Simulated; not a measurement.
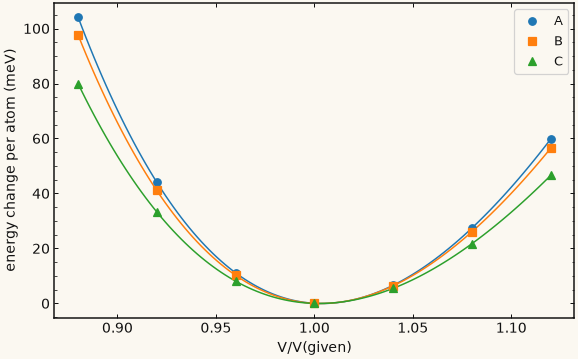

The figure shows the energy change per atom against V/V(given), with one curve for each functional, for Si (space group Pm-3m). The labels are replaced by letters. In alphabetical order the cases are: BLYP; PBEsol; revPBE.

Calculation: plane-wave DFT, scalar-relativistic PAW made under PBE with cores redone for the functional, no dispersion; the given relaxed cell is scaled uniformly, energy at zero smearing counts from the unscaled cell, pressure at the given Fermi-Dirac smearing is positive in compression. All runs: no spin polarisation.

- wave cutoff: 420 eV
- smearing width: 0.1 eV
- k mesh: 14×14×14

### Which letter stands for which functional?

A: PBEsol; B: revPBE; C: BLYP.

Cost: 21 timed runs behind this needed 0.3 to 0.72 s of wall time each (median 0.52 s), on 2 threads (processor not recorded). The program was a development build.
